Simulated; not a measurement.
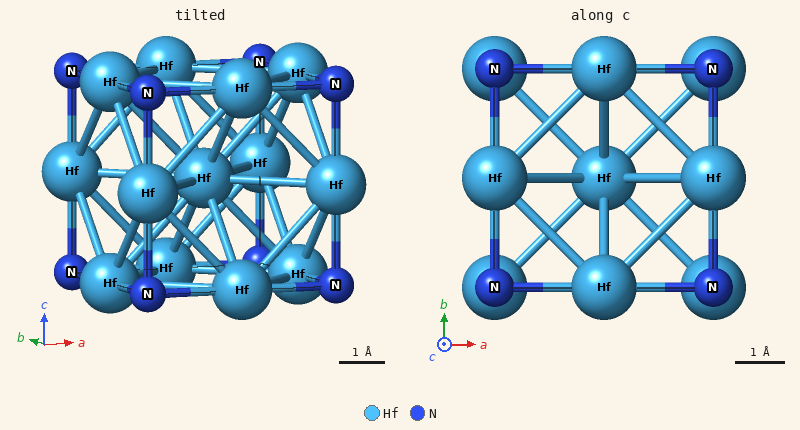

We look at a ball-and-stick model of the crystal slightly off an axis and along the c axis. One conventional unit cell is framed, with atoms on its boundary repeated. Cell: a = 4.51 Å, b = 4.51 Å, c = 4.51 Å, α = 90.00°, β = 90.00°, γ = 90.00°.

The structure was taken from a structure type filled with these elements by a generator (whether the compound takes this form wasn't checked). Earlier steps of the study may have refined or changed the cell and positions. It went into a calculation with the program.

Question: State composition, symmetry and coordination.

Answer: Formula: Hf4N. Space group Pm-3m (No. 221), lattice primitive cubic. One cell contains 4 Hf, 1 N, 5 atoms in all. Taking every contact within bonding distance, one finds Hf 12 to 14 (mean 13.5) and N 6.

Level of theory: DFT PBE, scalar-relativistic, plane waves, PAW. Settings were an energy cutoff of 420 eV, k-grid 8×8×8, Gaussian smearing of 0.1 eV, no spin polarisation.

Question: Does it come out as a metal, or with a gap?

Answer: No gap: in this calculation bands cross the Fermi level.

Question: What charge does Bader's analysis assign to each element?

Answer: Hf -0.08 to +0.70 e; N -2.00 e.

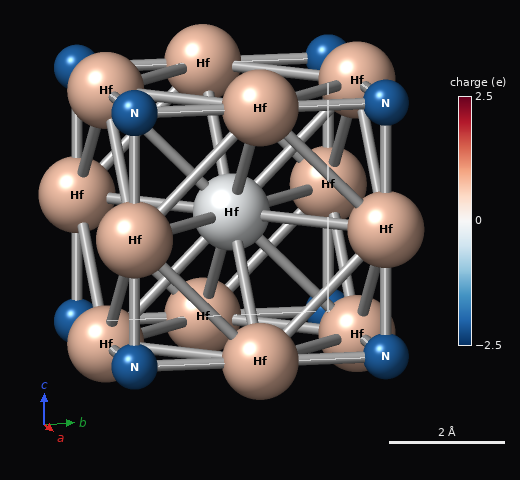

The atoms coloured by those charges. The run's cell of 5 atoms is drawn.

Question: Has the structure come to rest?

Answer: Yes. All forces vanish to within 0.01 eV/Å. The pressure is 0.0 GPa, close to zero.

Cost: the PBE single point behind this (5 atoms in its input) took 66 s of wall time on one thread of Arm Neoverse V2, with a peak memory of 0.55 GiB. Launch command: `dft run input.yaml --threads 1 --pin off --max-ram 3072MiB --backend cpu --events-out ev --progress --plain --runs-dir out`. The host was shared, and the program was a development build.
